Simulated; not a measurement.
Read the following structure.

```cif
data_structure
_symmetry_space_group_name_H-M 'P 1'
_symmetry_Int_Tables_number 1
_cell_length_a 6.2887
_cell_length_b 6.3393
_cell_length_c 6.3541
_cell_angle_alpha 89.975
_cell_angle_beta 91.088
_cell_angle_gamma 89.147
_cell_volume 253.24
loop_
_atom_site_label
_atom_site_type_symbol
_atom_site_fract_x
_atom_site_fract_y
_atom_site_fract_z
_atom_site_occupancy
Th1 Th 0.50000 0.00000 0.00000 1
Th2 Th 0.00000 0.50000 0.00000 1
Th3 Th 0.00000 0.00000 0.50000 1
Th4 Th 0.50000 0.50000 0.50000 1
Sb1 Sb 0.50652 0.02668 0.48340 1
Sb2 Sb 0.00652 0.52668 0.48340 1
Sb3 Sb 0.00652 0.02668 0.98340 1
Sb4 Sb 0.50652 0.52668 0.98340 1
```

**What does this file describe?**

The solid is ThSb. The atoms as placed leave only P1. It is a distorted form of a face-centred cubic structure, space group Fm-3m (No. 225) within 0.45 Å: rock salt (NaCl type). The cell comprises 4 formula units: 4 Th, 4 Sb. Th bonds to six Sb in a distorted octahedral arrangement at 3.00 to 3.34 Å. Sb is linked to six Th in a distorted octahedral arrangement at 3.00 to 3.34 Å. The bonds build a three-dimensional framework.

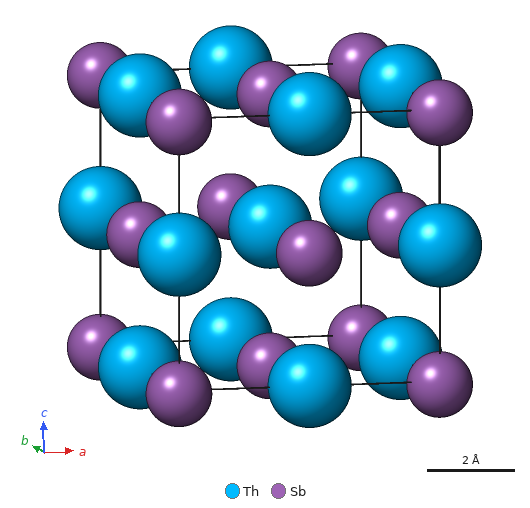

Structure drawing (spheres-only), viewed slightly off an axis. The drawn cell (a repeat of the simulation cell) is outlined; an atom on or near a face, edge or corner is repeated at each equivalent position.

The structure was taken from a structure type known for this compound. The cell was then strained or its atoms displaced on purpose. The program was used for an electronic-structure calculation on it.

At this level of theory the cell isn't at rest (force components up to 1.3 eV/Å), so its distances can differ from those at equilibrium, the more so the softer the solid.

The PBE single point behind this (2 atoms in its input) took 24 s on 2 threads (processor not recorded). The program was a development build.
